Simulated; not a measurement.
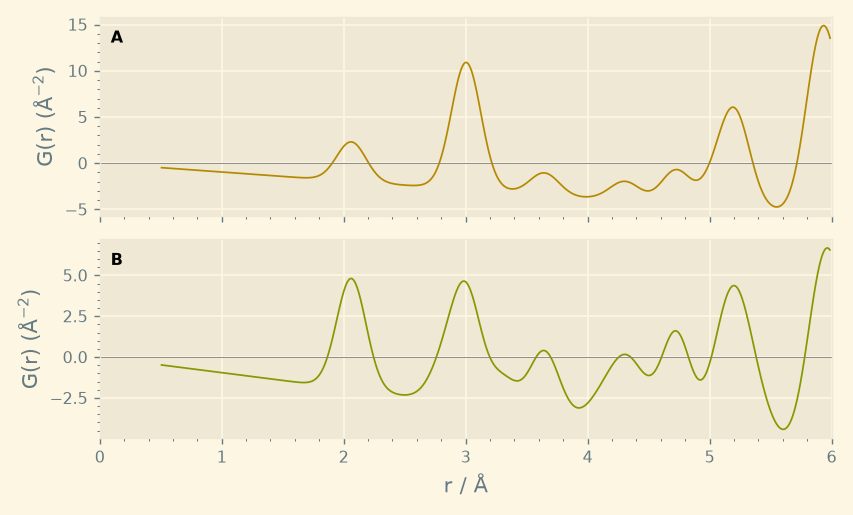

Two calculated pair distribution functions of the same structure of TaO₂, one with X-ray weights (atomic numbers) and one with neutron weights (tabulated coherent scattering lengths, natural isotope mix where the element has one), both with peak width σ = 0.12 Å. It is based on coordinates from a relaxation at fixed volume with DFT PBEsol, scalar-relativistic, plane waves, PAW; the starting structure was generated, so it need not be a known form of this composition.

```yaml
crystal:
  lattice:
    - [3.00684, 0.00000, 0.00000]
    - [-1.50342, 2.60400, 0.00000]
    - [0.00000, 0.00000, 5.05904]
  atoms:
    - { symbol: Ta, position: [0.00000, 0.00000, 0.00000] }
    - { symbol: O, position: [0.33333, 0.66667, 0.22122] }
    - { symbol: O, position: [0.66667, 0.33333, 0.77878] }
```

Tell the X-ray curve from the neutron curve.

Answer. Curve B is the neutron PDF and A the X-ray PDF. The weight that changes most is that of Ta–Ta (first at 3.01 Å): 0.67 for X-rays, 0.14 for neutrons.

Give the weight with which each partial g(r) enters the total (Faber–Ziman weights, summing to 1).

Answer.
```csv
pair,X-ray,neutron
Ta–Ta,0.67,0.14
Ta–O,0.29,0.47
O–O,0.03,0.39
```

Scattering lengths used: Ta 6.91 fm, O 5.80 fm.

The PBEsol fixed-volume relaxation behind this (3 atoms in its input) took 26 s on 4 threads (processor not recorded). The program was a development build.
